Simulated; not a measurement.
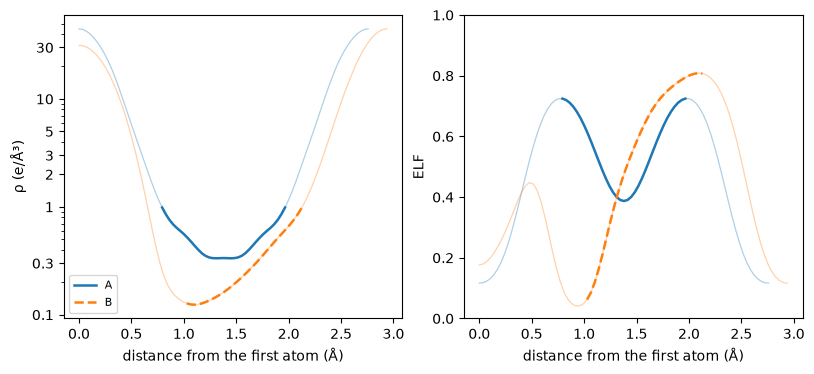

Figure 1: MgSe. Valence electron density and electron localisation function along straight lines between neighbouring atoms. Thin, pale parts lie inside the atomic spheres.

Space group P-6m2; a generated structure, not necessarily the stable one; computed pressure about 3 GPa in this cell.

These are results of Kohn-Sham DFT of a periodic cell, PBE, built-in PAW, not measurements.

The density is the valence pseudo-density of a PAW calculation; it isn't the true density close to the nuclei.

Which curve belongs to which contact (Mg–Se and Se–Se)? The first atom named is at distance zero.

Curve A: Se–Se (2.76 Å): ρ at the midpoint is about 0.34 e/Å³; the ELF is about 0.40 at the midpoint. Curve B: Mg–Se (2.94 Å): the density is about 0.19 e/Å³ at the midpoint, with its minimum of 0.12 e/Å³ about 1.1 Å from Mg; the ELF is about 0.55 at the midpoint; a closed-shell, largely ionic contact.

The PBE single point behind this (2 atoms in its input) took 3.1 s (wall time) on 2 threads of Arm Neoverse V1, with a peak memory of 0.33 GiB. The host was shared, so the time is rough. The program was a development build.
